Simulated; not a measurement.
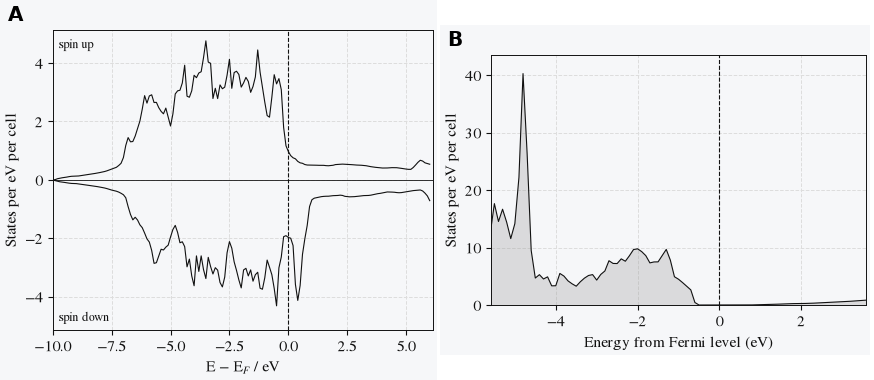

Two computed total densities of states (energies from the Fermi level, put mid-gap where there is a gap).

Question: Match each plot to its system.
1. NiPt₃, space group P4/mmm, 4 atoms in the cell; r2SCAN, the program
2. MgZn₃O₄, space group P-4m2, 8 atoms in the cell; PBE, the program

Answer: A is 1 (NiPt₃: metal, 4 atoms in the cell); B is 2 (MgZn₃O₄: gap 1.2 eV, 8 atoms in the cell).

Of two timed runs behind this, the shorter took 1.7 min of wall time and the longer 3.1 min, on one thread of AMD EPYC 9R45 (Zen 5) or Intel Xeon 6975P-C (Granite Rapids). Shared hosts; development build.
